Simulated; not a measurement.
System: LaBi.

How it was computed, with an electronic-structure code: relaxed lattice of one prototype by several density functionals, zero stress, symmetry kept, spin-unpolarised plane waves. All runs: no spin-orbit coupling.

```
            setting     value
          prototype  rocksalt
      atoms in cell         2
periodic directions         3
```

Predict the volume per atom by functional. The cases: LDA; r2SCAN; PBEsol; PBE.

The least value, 34.437 Å³, is that of LDA, and the largest, 36.996 Å³, that of PBE.

```csv
functional,volume per atom (Å³),lattice constant a (Å)
LDA,34.437,6.507
r2SCAN,36.926,6.660
PBEsol,35.310,6.561
PBE,36.996,6.664
```

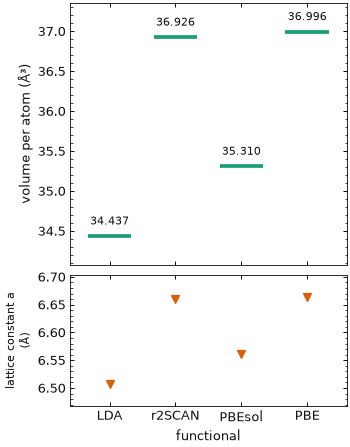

Time and hardware: 4 timed runs behind this (inputs of 2 atoms) took 1.4 to 2.1 s of wall time each, on 4 threads of Intel Xeon 6975P-C (Granite Rapids). The hosts were shared, so the times are rough. The program was a development build.
